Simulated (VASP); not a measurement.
```
CELL_PARAMETERS angstrom
2.61432 0.00000 0.00000
0.00000 2.61432 0.00000
0.00000 0.00000 23.80000
ATOMIC_POSITIONS crystal
Mn 0.00000 0.00000 0.29412
```

Spin-polarised.

Computed with VASP 6.6.1, Kohn-Sham DFT of a periodic cell, PBE, VASP PAW PBE potentials, recommended.

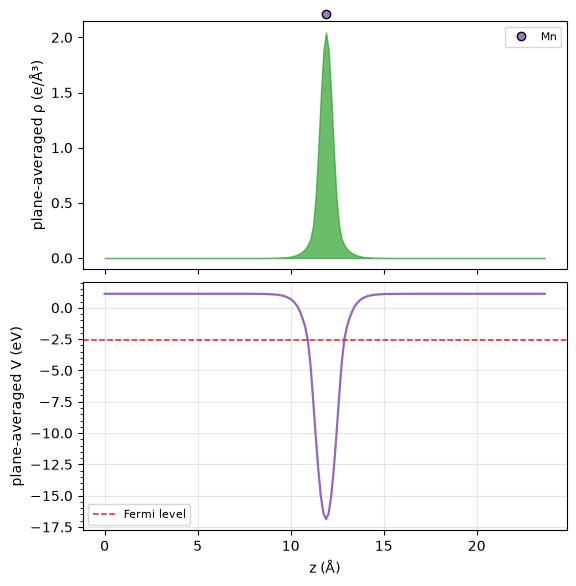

Mn. Plane average of the electrostatic potential (local pseudopotential plus Hartree) felt by an electron and of the valence pseudo-density across the slab. Circles mark the heights of the atoms.

Q: How far above the Fermi level of the calculation is the vacuum level?

A: 3.7 eV.

Q: How thick is the slab, and how wide the vacuum?

A: The outermost nuclei are 0.0 Å apart, in 1 atomic plane; the rest of the cell's height, 23.8 Å, is vacuum.

Time and hardware: the VASP run behind this needed 92 s of wall time on one MPI rank of Intel Xeon Platinum 8488C (Sapphire Rapids). Launch command: `mpirun -np 1 vasp_std > vasp.out`. The host was shared with other jobs.
